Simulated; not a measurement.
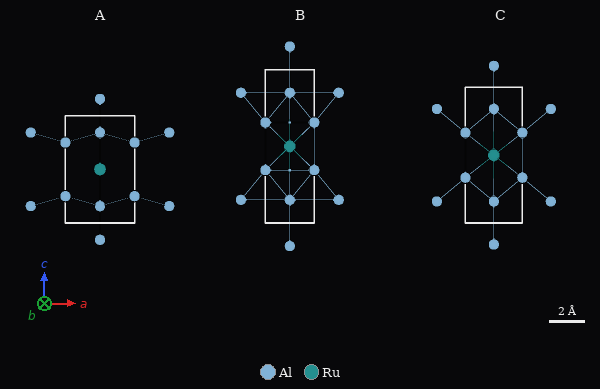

3 geometries from one relaxation of crystalline Al₆Ru (built on the random type) (coarse preliminary run), in shuffled order. Style: ball-and-stick. Shown: the cell of the calculation, along the b axis.

Case: random cell with space group Pmmm (No. 47).

Method: DFT PBE, scalar-relativistic, plane waves, PAW. Set-up: plane-wave cutoff 420 eV; k-point mesh 4 × 4 × 4; occupations gaussian; smearing width 0.1 eV; no spin polarisation; cell and atoms relaxed; force threshold 0.04 eV/Å; at most 70 steps.

### Put them in the order of the run, from the start to the converged end.

A, C, B. They are steps 0, 6, 16, at +14.737 eV per cell of the calculation, +1.186 eV per cell of the calculation relative to the last. The largest moves relative to the cell, 0.91 Å, are those of Al atoms. Ru stays in place. The drawn cell changes as follows: a 4.012 → 2.834 Å (−29.4 %), b 5.551 → 5.956 Å (+7.3 %), c 6.215 → 8.889 Å (+43.0 %); the volume changes by +8.4 %. Some distances before and after: Al–Al 4.012 → 2.834 Å, Ru–Ru 4.012 → 2.834 Å, Al–Ru 2.132 → 3.103 Å, Al–Al 1.798 → 2.651 Å. New bonds form: Al–Ru (3.16 → 2.58 Å). Bond angles that change, for instance: Al–Al–Al 156.2° → 103.4°, Al–Al–Al 91.2° → 61.4°, Al–Al–Al 101.9° → 128.3°. The space group stays Pmmm (No. 47). The energy falls by 14.737 eV per cell of the calculation in 14 accepted moves (16 points after the start). The largest force component goes from 17 to 0.011 eV/Å. The pressure goes from 26.64 to −0.03 GPa. At 2 points the geometry stayed and the basis and grid were re-selected for the new cell (energy shift of 0.319 eV per cell of the calculation at most each time).

Limits of the set-up: the k-point mesh is coarse for a cell with partly filled bands.

Time and hardware: the PBE cell relaxation behind this (7 atoms in its input) took 53 s (wall time) on one thread of Intel Xeon 6975P-C (Granite Rapids), with a peak memory of 0.45 GiB. Command: `dft run input.yaml --threads 1 --pin off --max-ram 2560MiB --backend cpu --events-out ev --progress --plain --runs-dir out`. The host was shared with other jobs. The program was a development build.
